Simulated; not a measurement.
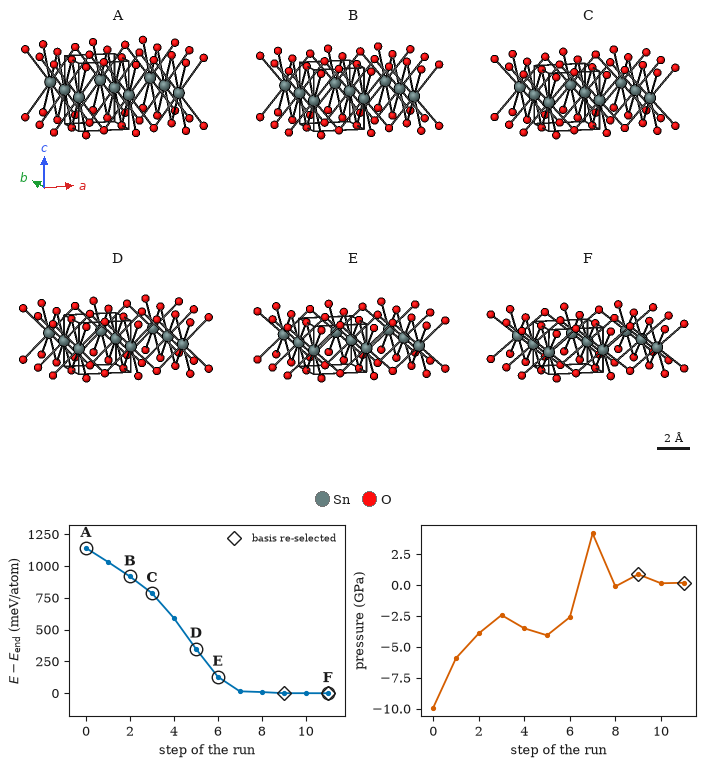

Frames of a relaxation of a crystal of SnO$_{2}$ (a generated structure, set up in P4/mmm) (coarse preliminary run), marked on the history of the run. A ball-and-stick model of the cell of the calculation, repeated 2 × 2 × 1 with one cell outlined, seen slightly off an axis.

The calculation used DFT PBE, scalar-relativistic, plane waves, PAW. (plane-wave cutoff 420 eV; k-point mesh 6 × 6 × 4; occupations gaussian; smearing width 0.1 eV; no spin polarisation; cell and atoms relaxed; force threshold 0.04 eV/Å; at most 70 steps)

> Describe the path.

After 9 accepted moves (11 points after the start) the energy has fallen by 1142 meV per atom. All forces vanish by symmetry, so only the cell relaxes. The pressure goes from −9.92 to 0.19 GPa. At 2 points the geometry stayed and the basis and grid were re-selected for the new cell (energy shift of 8.9 meV per atom at most each time). No atom moves by more than 0.005 Å relative to the cell. The volume changes by −23.1 %, with a = b 3.287 → 3.562 Å (+8.4 %), c 4.356 → 2.854 Å (−34.5 %). Near-neighbour distances that change, for instance: Sn–Sn 4.356 → 2.854 Å, O–Sn 2.728 → 2.282 Å. The space group stays P4/mmm (No. 123). Energy changes below include the shifts from bases selected anew. From step 0 to 2: volume −9.3 %, energy −224 meV per atom. From step 2 to 3: volume −3.5 %, energy −131 meV per atom. From step 3 to 5: volume −6.6 %, energy −437 meV per atom. From step 5 to 6: volume −4.2 %, energy −221 meV per atom. From step 6 to 11: volume −1.9 %, energy −130 meV per atom.

Time and hardware: a run of the PBE cell relaxation behind this (3 atoms in its input) took 16 s of wall time on one thread of Arm Neoverse V2, with a peak memory of 0.31 GiB. Command: `dft run input.yaml --threads 1 --pin off --max-ram 2560MiB --backend cpu --events-out ev --progress --plain --runs-dir out`. The host was shared, and the program was a development build.
